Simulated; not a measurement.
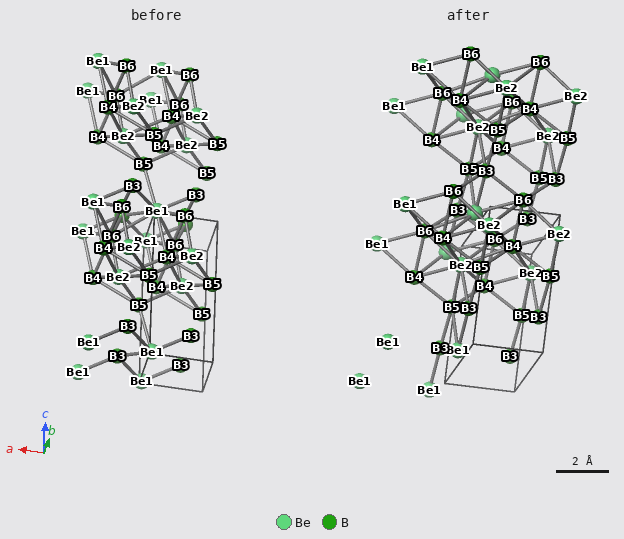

The structure of a crystal of BeB2 (built on the fluorite_225 type) (coarse preliminary run) before (left) and after (right) a relaxation, at one scale.

The picture is a ball-and-stick view of the cell of the calculation, reduced to other axes, repeated 2 × 2 × 2 with one cell outlined, seen from a free direction. Lengths and directions refer to the drawn axes.

Level of theory: DFT PBE, scalar-relativistic, plane waves, PAW.

Input file:
```yaml
crystal:
  lattice:
    - [-2.2625030927, 0.0420693735, -2.1881453337]
    - [-2.2244895612, -2.1758827121, 0.004055842]
    - [-4.6234917499, 2.3463394976, 2.2445615247]
  atoms:
    - { symbol: Be, position: [0.9599587055, 1.0032298011, 0.0055622673] }
    - { symbol: Be, position: [0.5380572122, 0.4642787394, 0.5204130815] }
    - { symbol: B, position: [0.61760067, 0.6765072905, 0.1052354331] }
    - { symbol: B, position: [0.1036036027, 0.077867734, 0.6400906188] }
    - { symbol: B, position: [0.8625798182, 0.9153044048, 0.3835810332] }
    - { symbol: B, position: [0.4181999914, 0.3628120301, 0.845117566] }
basis:
  ecutwfc: 420
kpoints:
  mp_grid: { grid: [12, 12, 12] }
hamiltonian:
  xc: pbe
scf:
  occupations: { method: gaussian, width: 0.1 }
output:
  forces: true
  stress: true
  eigenvalues: true
relax:
  adjacent_minimum: "off"
  f_tol: 0.015
  max_steps: 120
  cell: { stress_tol: 0.15 }
```

Launched with:
```bash
dft run input.yaml --threads 1 --pin off --max-ram 2560MiB --backend cpu --events-out ev --progress --plain --runs-dir out
```

Summarise the run.

The run was cut off at its time limit before the relaxation converged, so the last structure is only a point on the way. The atom that moves furthest relative to the cell is Be1 (0.88 Å roughly along [3 1 −1]). By element the largest moves are Be 0.88 Å, B 0.60 Å. The drawn cell changes as follows: a 3.112 → 2.941 Å (−5.5 %), b 3.119 → 3.079 Å (−1.3 %), c 5.526 → 5.405 Å (−2.2 %), α 74.8° → 55.5°, β 89.1° → 89.5°, γ 60.7° → 89.4°; the volume changes by −9.8 %. Among the contacts that change: Be1–B3 1.701 → 3.415 Å, Be1–B4 3.536 → 2.031 Å, Be1–B6 3.617 → 2.140 Å, Be2–B4 3.680 → 2.221 Å. Near contacts open: Be1–B3 (1.70 → 3.42 Å). Bond angles that change, for instance: B4–Be2–B4 108.3° → 171.1°, B4–Be2–B5 71.2° → 124.4°, Be1–B3–B6 123.9° → 71.4°. The space group stays P1 (No. 1). Over 14 accepted moves (15 points after the start) the energy falls by 692 meV per atom. Largest force component: 2.8 eV/Å at the start, 0.37 eV/Å at the end. The pressure goes from −1.25 to 1.02 GPa. The line search rejected the trial step at point 11 of the run, counted from 0.

Time and hardware: the PBE cell relaxation behind this (6 atoms in its input) was stopped at its time limit after 16 min of wall time on one thread of Arm Neoverse V2, with a peak memory of 0.91 GiB. The host was shared with other jobs. The program was a development build.
